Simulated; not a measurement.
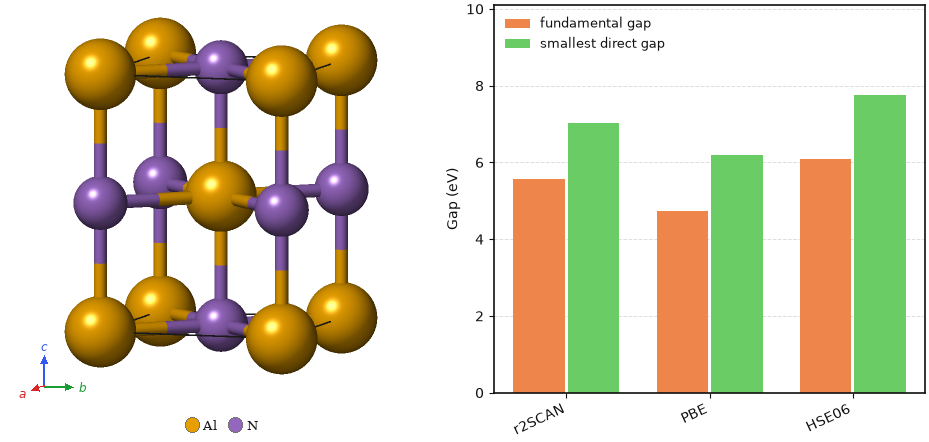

Gaps of AlN, space group I4/mmm (No. 139), 2 atoms in the cell, rocksalt type, uniaxial (x) strain −4.0%, at several levels of theory on one cell (plane waves and PAW; edges over the mesh and the special points).

### How does the gap depend on the level, and does its kind change?

In rising order: PBE 4.75 eV, r2SCAN 5.57 eV and HSE06 6.08 eV. It is indirect at every level.

Time and hardware: 3 timed runs behind this (inputs of 2 atoms) needed 0.83 to 21 s of wall time each, on 2 threads of Arm Neoverse V1. The hosts were shared, so the times are rough. The program was a development build.
